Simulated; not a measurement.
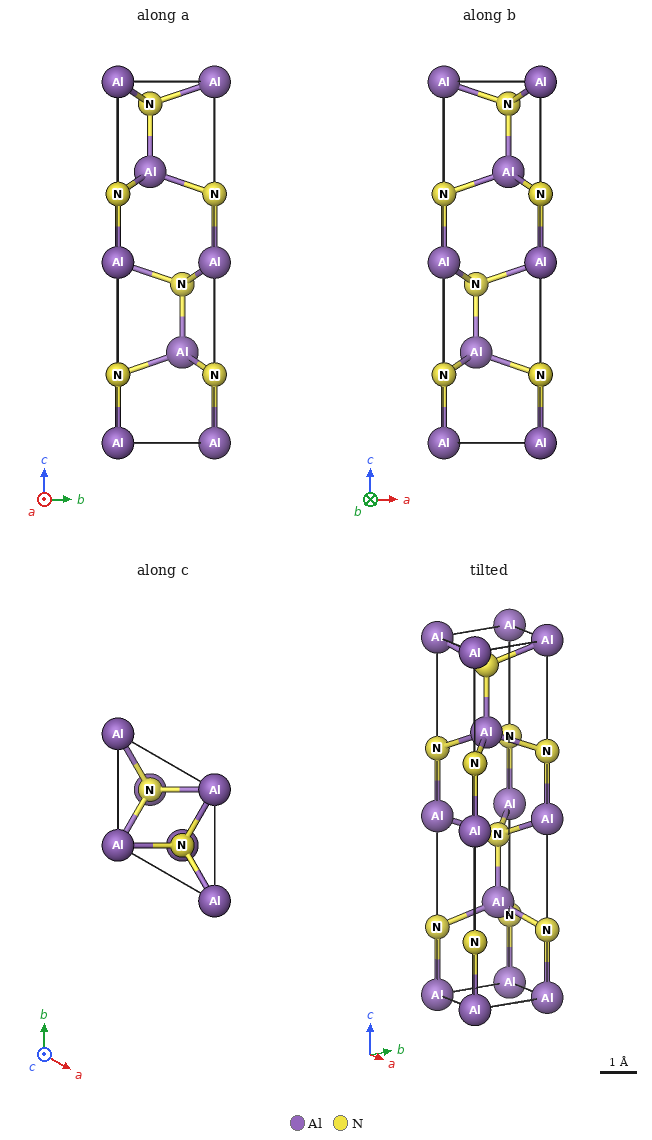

Shown here is a ball-and-stick view of the crystal, taken along the a axis, along the b axis, along the c axis and slightly off an axis. The edges of the conventional unit cell are marked.

Lattice parameters: a = 3.1033 Å, b = 3.1033 Å, c = 10.0492 Å, α = 90.000°, β = 90.000°, γ = 120.000°.

Question: Set out the cell and atoms as a CIF with its space group and independent sites, with free fractional coordinates to two decimals.

Answer:
```cif
data_structure
_symmetry_space_group_name_H-M 'P 63 m c'
_symmetry_Int_Tables_number 186
_cell_length_a 3.1033
_cell_length_b 3.1033
_cell_length_c 10.0492
_cell_angle_alpha 90.000
_cell_angle_beta 90.000
_cell_angle_gamma 120.000
_cell_volume 83.81
loop_
_atom_site_label
_atom_site_type_symbol
_atom_site_symmetry_multiplicity
_atom_site_Wyckoff_symbol
_atom_site_fract_x
_atom_site_fract_y
_atom_site_fract_z
_atom_site_occupancy
Al1 Al 2 a 0.00 0.00 0.00 1
Al2 Al 2 b 0.3333 0.6667 0.25 1
N1 N 2 a 0.00 0.00 0.19 1
N2 N 2 b 0.3333 0.6667 0.44 1
```

It derives from a structure type filled with these elements by a generator (whether the compound takes this form wasn't checked). What is shown is the relaxed result from DFT, PBEsol, plane waves, PAW.

The PBEsol relaxation behind this (8 atoms in its input) took 10 s of wall time on 4 threads of Arm Neoverse V1, with a peak memory of 0.39 GiB. Launch command: `dft run input.yaml --threads 4 --pin off --max-ram 7372MiB --backend cpu --events-out ev --progress --plain --runs-dir out`. The host was shared with other jobs. The program was a development build.
